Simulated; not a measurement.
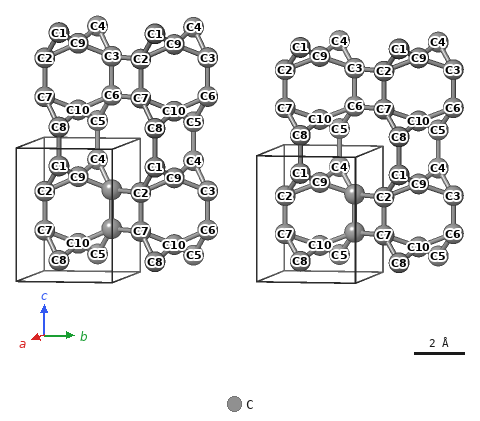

Two geometries of a crystal of C (a generated structure, set up in Cccm) (coarse preliminary run), drawn at one scale. One is the start of a relaxation, the other its converged end. A ball-and-stick model of the cell of the calculation, repeated 1 × 2 × 2 with one cell outlined, seen slightly off an axis.

Computed with DFT PBE, scalar-relativistic, plane waves, PAW. Set-up: plane-wave cutoff 420 eV; k-point mesh 4 × 4 × 4; occupations gaussian; smearing width 0.1 eV; no spin polarisation; cell and atoms relaxed; force threshold 0.04 eV/Å; at most 70 steps.

> Which of the two is the end point?

The left one is the relaxed one. After 4 accepted moves (6 points after the start) the energy has fallen by 71.2 meV per atom. Largest force component: 0.45 eV/Å at the start, 0.0043 eV/Å at the end. The pressure goes from −0.80 to −0.01 GPa. The SCF was repeated twice at an unchanged geometry on a basis and grid sized afresh for the cell, which shifted the energy by 1.1 meV per atom at most. The largest moves relative to the cell, 0.033 Å, are those of 8 atoms (C1, C2, C3, C4 and others). C6 goes along [0 −1 1]. The drawn cell changes as follows: a = b 3.998 → 3.880 Å (−3.0 %), c 5.095 → 5.395 Å (+5.9 %), γ 98.8° → 100.5°; the volume changes by −0.8 %. Near-neighbour distances that change, for instance: C1–C4 1.557 → 1.515 Å, C1–C8 1.539 → 1.574 Å, C1–C2 1.496 → 1.526 Å, C1–C9 1.504 → 1.480 Å. Among the angles between lasting bonds that change: C5–C10–C8 140.8° → 135.4°, C1–C8–C7 132.4° → 137.4°, C5–C8–C7 135.3° → 130.3°. The space group stays Cccm (No. 66). Cost: 14 s on 1 thread of Intel(R) Xeon(R) Platinum 8488C (Sapphire Rapids), on a shared host, peak memory 0.4 GiB.
